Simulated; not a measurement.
CF₄: several calculations on one system

## 1. Relaxation

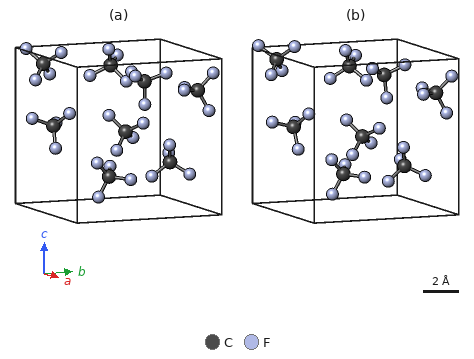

The structure of an amorphous cell of composition CF$_{4}$ before (left) and after (right) a relaxation, at one scale.

Style: ball-and-stick. Shown: the cell of the calculation, slightly off an axis.

The cell holds 8 CF4. The run prepares the start of a later molecular dynamics calculation, from a guessed geometry.

Theory: DFT LDA, scalar-relativistic, plane waves, PAW. Set-up: plane-wave cutoff 420 eV; k-point mesh 1 × 1 × 1; occupations fermi dirac; smearing width 0.05 eV; no spin polarisation; atoms relaxed in a fixed cell; force threshold 0.3 eV/Å; at most 15 steps.

**Describe what moved and what it gained.**

The energy falls by 1.085 eV per cell of the calculation in 3 geometry steps. The largest force component left free by the constraints goes from 1.3 to 0.25 eV/Å. The largest moves, 0.48 Å, are those of F atoms. Largest moves by element: F 0.48 Å, C 0.42 Å. The cell doesn't change. Near-neighbour distances that change, for instance: C–F 1.329 → 1.317 Å. Cost: 7.6 s on 2 threads of AMD EPYC 9R45 (Zen 5), with other jobs on the host, peak memory 0.69 GiB.

Limits of the set-up: the program's low-accuracy preset was used.

## 2. Dynamics

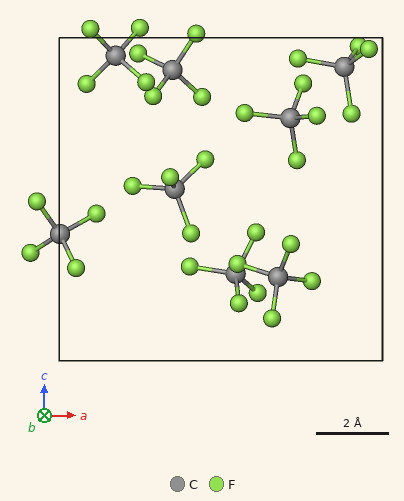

Starting frame of a dynamics run of a periodic cell with 8 CF4 at 1.606 g/cm³. The picture is a ball-and-stick view of the simulation cell, seen along the b axis.

The calculation used DFT LDA, scalar-relativistic, plane waves, PAW.

Input file:
```yaml
accuracy: low
crystal:
  lattice:
    - [8.995883, 0.0, 0.0]
    - [0.0, 8.995883, 0.0]
    - [0.0, 0.0, 8.995883]
  atoms:
    - { symbol: C, position: [0.35279697, 0.13381406, 0.52823954] }
    - { symbol: F, position: [0.44729809, 0.19889661, 0.61965717] }
    - { symbol: F, position: [0.33858338, -0.00721165, 0.56450429] }
    - { symbol: F, position: [0.22269601, 0.20041776, 0.53751461] }
    - { symbol: F, position: [0.4034114, 0.14404574, 0.3907067] }
    - { symbol: C, position: [0.34593226, 0.52245745, 0.89630322] }
    - { symbol: F, position: [0.23968496, 0.60967741, 0.94738939] }
    - { symbol: F, position: [0.41944016, 0.4639901, 1.00876268] }
    - { symbol: F, position: [0.28619677, 0.415259, 0.81537082] }
    - { symbol: F, position: [0.437605, 0.60091604, 0.81301768] }
    - { symbol: C, position: [0.87767576, 0.53606153, 0.90597474] }
    - { symbol: F, position: [0.92235038, 0.6603054, 0.96995895] }
    - { symbol: F, position: [0.95371554, 0.4231178, 0.96132724] }
    - { symbol: F, position: [0.73416091, 0.51577564, 0.93166074] }
    - { symbol: F, position: [0.90014101, 0.54439383, 0.76101379] }
    - { symbol: C, position: [-0.00231329, 0.75965055, 0.38873772] }
    - { symbol: F, position: [0.11061006, 0.82890221, 0.45163016] }
    - { symbol: F, position: [0.04744383, 0.6709257, 0.28327151] }
    - { symbol: F, position: [-0.07354369, 0.68072089, 0.48959883] }
    - { symbol: F, position: [-0.09363601, 0.8584807, 0.33044313] }
    - { symbol: C, position: [0.67260226, 0.34181901, 0.25583792] }
    - { symbol: F, position: [0.5472325, 0.40605175, 0.29608775] }
    - { symbol: F, position: [0.71248727, 0.2440847, 0.35753039] }
    - { symbol: F, position: [0.65419728, 0.27403816, 0.12743125] }
    - { symbol: F, position: [0.77742123, 0.44399007, 0.24282032] }
    - { symbol: C, position: [0.54138979, 0.81857475, 0.26560079] }
    - { symbol: F, position: [0.55128921, 0.70337925, 0.17427825] }
    - { symbol: F, position: [0.60456507, 0.78538291, 0.39379163] }
    - { symbol: F, position: [0.60964384, 0.9340628, 0.20613054] }
    - { symbol: F, position: [0.39947206, 0.85055037, 0.28792393] }
    - { symbol: C, position: [0.17020274, 0.09433297, 0.94051734] }
    - { symbol: F, position: [0.24493552, 0.18670674, 1.02672049] }
    - { symbol: F, position: [0.09159167, 0.0027416, 1.02373881] }
    - { symbol: F, position: [0.08020504, 0.16990244, 0.85309791] }
    - { symbol: F, position: [0.26456911, 0.01718227, 0.85842223] }
    - { symbol: C, position: [0.71073915, 0.96460656, 0.74746921] }
    - { symbol: F, position: [0.75038622, 1.05644705, 0.8545162] }
    - { symbol: F, position: [0.56923413, 0.92924188, 0.76313426] }
    - { symbol: F, position: [0.73107764, 1.0291208, 0.61700774] }
    - { symbol: F, position: [0.79282277, 0.84301452, 0.75465392] }
basis:
  ecutwfc: 420.0
kpoints:
  mp_grid: { grid: [1, 1, 1] }
hamiltonian:
  xc: lda
scf:
  occupations: { method: fermi_dirac, width: 0.05 }
  lower_state_search: "off"
md:
  timestep: 1.5
  n_steps: 300
  ensemble: nvt_langevin
  temperature: 300.0
  initial_velocities: maxwell_boltzmann
  seed: 999470
  friction: 0.02
```

Command:
```bash
dft run input.yaml --threads 2 --pin off --max-ram 5120MiB --backend cpu --events-out ev --progress --plain --runs-dir out
```

Q: Predict how the run goes.

A: Over the second half the temperature averages 316 K (spread ±35 K). The potential energy in the second half lies on average 28.0 meV per atom above the first frame. Root-mean-square distances from the starting positions over the second half, with the common drift of all atoms taken out: F 0.55 Å, C 0.40 Å. The heavy atoms stay within a fraction of a molecule's size of their starting places; so short a run doesn't tell a liquid from a solid.

Along the run (each row but the first and the last is the mean over the interval that it begins):

| time (fs) | potential energy (meV/atom) | T (K) |
| --- | --- | --- |
| 0.0 | 0.0 | 292 |
| 75.0 | 26.7 | 290 |
| 150.0 | 25.9 | 317 |
| 225.0 | 27.9 | 334 |
| 300.0 | 28.3 | 318 |
| 375.0 | 27.9 | 296 |
| 450.0 | 27.0 | 253 |

The paths of the atoms:

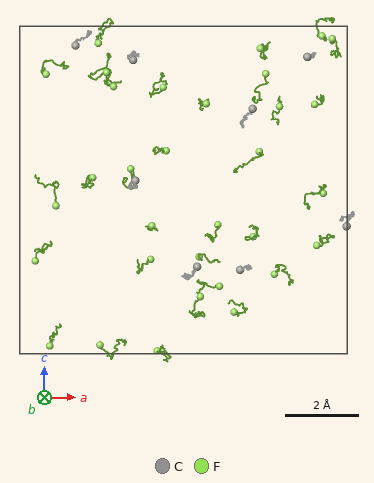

Limits of the set-up: the program's low-accuracy preset was used.

Cost: 5.8 min on 2 threads of AMD EPYC 9R45 (Zen 5), with other jobs on the host, peak memory 0.71 GiB.

## 3. Dynamics

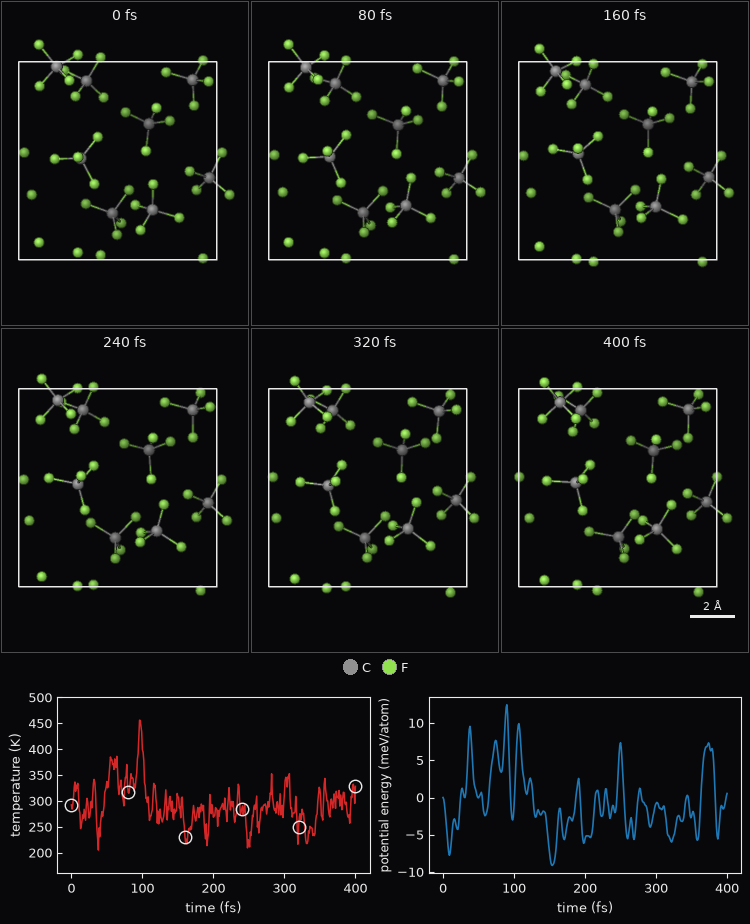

A Born-Oppenheimer molecular dynamics run of a periodic cell with 8 CF4 at 1.606 g/cm³, 400 fs long. It starts from the last geometry of an earlier run, with fresh velocities. Frames and the history of the run. Style: ball-and-stick. Shown: the simulation cell, along the b axis.

Computed with DFT LDA, scalar-relativistic, plane waves, PAW. Settings: plane-wave cutoff 420 eV; k-point mesh 1 × 1 × 1; Fermi-Dirac smearing 0.05 eV; low-accuracy preset; Langevin thermostat (NVT); set temperature 300 K; time step 1 fs; friction 0.05 per fs.

The input:
```yaml
accuracy: low
crystal:
  lattice:
    - [8.995883, 0.0, 0.0]
    - [0.0, 8.995883, 0.0]
    - [0.0, 0.0, 8.995883]
  atoms:
    - { symbol: C, position: [0.31289955, 0.12935632, 0.51214739] }
    - { symbol: F, position: [0.39871199, 0.18902006, 0.62023131] }
    - { symbol: F, position: [0.29901516, -0.01591618, 0.51850257] }
    - { symbol: F, position: [0.18141544, 0.19142395, 0.50902983] }
    - { symbol: F, position: [0.38145606, 0.16555849, 0.38245688] }
    - { symbol: C, position: [0.34195591, 0.5351037, 0.9031724] }
    - { symbol: F, position: [0.23043788, 0.61762959, 0.95642849] }
    - { symbol: F, position: [0.41356246, 0.47726972, 1.02272285] }
    - { symbol: F, position: [0.28635923, 0.4301481, 0.82629419] }
    - { symbol: F, position: [0.42876923, 0.62157331, 0.82024985] }
    - { symbol: C, position: [0.87885189, 0.55435823, 0.90913537] }
    - { symbol: F, position: [0.9310111, 0.6521375, 1.00691334] }
    - { symbol: F, position: [0.95948913, 0.42902394, 0.90080425] }
    - { symbol: F, position: [0.7444435, 0.52565071, 0.94771614] }
    - { symbol: F, position: [0.88575868, 0.61955558, 0.77868882] }
    - { symbol: C, position: [-0.03726121, 0.69894618, 0.41380941] }
    - { symbol: F, position: [0.02751257, 0.73892563, 0.541279] }
    - { symbol: F, position: [0.06508544, 0.63563348, 0.32818089] }
    - { symbol: F, position: [-0.13625077, 0.58839945, 0.44654876] }
    - { symbol: F, position: [-0.10158221, 0.80942016, 0.35186738] }
    - { symbol: C, position: [0.67558839, 0.34710755, 0.25169584] }
    - { symbol: F, position: [0.58860472, 0.46849961, 0.27637943] }
    - { symbol: F, position: [0.67911148, 0.27668985, 0.38126508] }
    - { symbol: F, position: [0.61510724, 0.26169811, 0.14934621] }
    - { symbol: F, position: [0.81095264, 0.38380605, 0.21198828] }
    - { symbol: C, position: [0.47283641, 0.85153675, 0.23429301] }
    - { symbol: F, position: [0.4961849, 0.75720466, 0.1259903] }
    - { symbol: F, position: [0.55725055, 0.81985237, 0.35191007] }
    - { symbol: F, position: [0.51822435, 0.98369111, 0.18445634] }
    - { symbol: F, position: [0.3387685, 0.8640428, 0.28260425] }
    - { symbol: C, position: [0.19097902, 0.12046261, 0.9757448] }
    - { symbol: F, position: [0.29812092, 0.20901243, 1.03579504] }
    - { symbol: F, position: [0.10184474, 0.07069814, 1.08685307] }
    - { symbol: F, position: [0.10496345, 0.2039955, 0.87749716] }
    - { symbol: F, position: [0.25509664, 0.01450717, 0.90618497] }
    - { symbol: C, position: [0.65831065, 0.99408396, 0.68684816] }
    - { symbol: F, position: [0.69571282, 1.11664314, 0.76712396] }
    - { symbol: F, position: [0.53981007, 0.93004088, 0.74472274] }
    - { symbol: F, position: [0.6426508, 1.03813021, 0.54951955] }
    - { symbol: F, position: [0.76320474, 0.88983247, 0.70205008] }
basis:
  ecutwfc: 420.0
kpoints:
  mp_grid: { grid: [1, 1, 1] }
hamiltonian:
  xc: lda
scf:
  occupations: { method: fermi_dirac, width: 0.05 }
  lower_state_search: "off"
md:
  timestep: 1
  n_steps: 400
  ensemble: nvt_langevin
  temperature: 300.0
  initial_velocities: maxwell_boltzmann
  seed: 834224
  friction: 0.05
```

Command:
```bash
dft run input.yaml --threads 2 --pin off --max-ram 5120MiB --backend cpu --events-out ev --progress --plain --runs-dir out
```

Q: Describe the run.

A: Root-mean-square distances from the starting positions over the second half, with the common drift of all atoms taken out: F 0.39 Å, C 0.29 Å. The heavy atoms stay within a fraction of a molecule's size of their starting places; so short a run doesn't tell a liquid from a solid. The mean temperature in the second half is 285 K (standard deviation 29 K). The potential energy in the second half lies on average 1.3 meV per atom below the first frame.

Limits of the set-up: the program's low-accuracy preset was used.

Cost: 7.6 min on 2 threads of AMD EPYC 9R45 (Zen 5), with other jobs on the host, peak memory 0.71 GiB.
